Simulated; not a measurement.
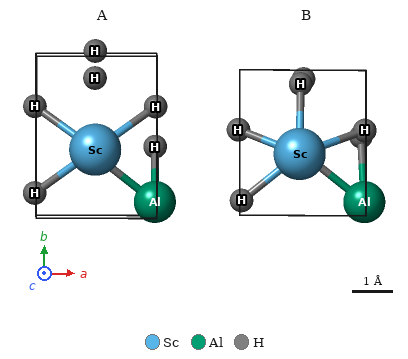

Two geometries of crystalline ScAlH6 (built on the LaYMg6-38 type type), drawn at one scale. One is the start of a relaxation, the other its converged end. A ball-and-stick model of the cell of the calculation, reduced to other axes, seen along the c axis. Lengths and directions refer to the drawn axes.

Method: DFT, PBEsol, plane waves, PAW. (plane-wave cutoff 420 eV; k-point mesh 6 × 6 × 6; occupations fermi dirac; smearing width 0.05 eV; no spin polarisation; cell and atoms relaxed; force threshold 0.01 eV/Å; at most 120 steps)

**Which one is relaxed?**

Structure A is the relaxed one. Case: shaken. The energy falls by 167 meV per atom in 10 accepted moves (12 points after the start). The largest force component goes from 0.82 to 0.0038 eV/Å. Pressure: 1.28 GPa at the start and −0.01 GPa at the end. At 2 points the geometry stayed and the basis and grid were re-selected for the new cell (energy shift of 2.8 meV per atom at most each time). The atom that moves furthest relative to the cell is an H atom (0.69 Å along [−1 1 −3]). Largest moves by element: H 0.69 Å, Al 0.12 Å, Sc 0.04 Å. The volume changes by +15.2 %, with a 3.208 → 3.066 Å (−4.4 %), b 4.219 → 4.711 Å (+11.7 %), c 4.320 → 4.714 Å (+9.1 %), α 118.9° → 120.0°, β 90.3° → 90.0°, γ 90.1° → 90.0°. Among the contacts that change: Al–H 2.018 → 2.979 Å, H–Sc 2.040 → 2.781 Å, H–Sc 2.099 → 2.784 Å, Al–H 2.305 → 1.762 Å. New near contacts form, among them: Al–H (2.31 → 1.76 Å). Near contacts open, among them: H–Sc (2.04 → 2.78 Å), H–Sc (2.10 → 2.78 Å). Among the angles between lasting bonds that change: Sc–H–Sc 114.5° → 100.6°, Sc–H–Sc 108.2° → 100.6°, Sc–H–Sc 106.6° → 100.6°. Within 0.06 Å the space group is P1 at the start and P-6 at the end; at a tighter tolerance it can be lower.

Run time: the PBEsol relaxation behind this (8 atoms in its input) took 38 s on 4 threads of Arm Neoverse V1, with a peak memory of 0.5 GiB. Launch command: `dft run input.yaml --threads 4 --pin off --max-ram 4608MiB --backend cpu --events-out ev --progress --plain --runs-dir out`. The host was shared with other jobs. The program was a development build.
